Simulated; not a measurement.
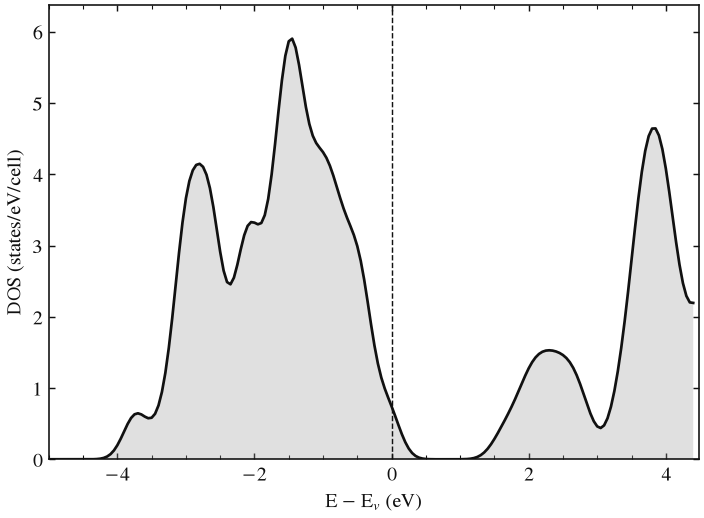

Density of states of SrTe₂Pb, space group P4/mmm (No. 123), 4 atoms in the cell, biaxial (xy) strain −0.6%. Method: DFT, HSE06, plane waves, PAW, no spin polarisation, 4×4×4 k mesh, 420 eV cutoff. Energies are counted from the top of the valence band. The curve is built from the levels of the k mesh with Gaussians 0.4 eV wide, which also blur the band edges.

There is a gap; over the k points computed it is 1.57 eV (direct among those points). The upper group of valence states starts about 3.8 eV under the valence-band top, with a gap beneath it; it holds about 12 electrons a cell. Within the window shown, the tallest peak of the filled states lies 1.4 eV under the valence-band top, at about 5.9 states per eV and cell.

Spin-orbit coupling is left out, which matters for Pb and Te.

Time and hardware: the HSE06 single point behind this (4 atoms in its input) took 79 s of wall time on 4 threads (processor not recorded). The program was a development build.
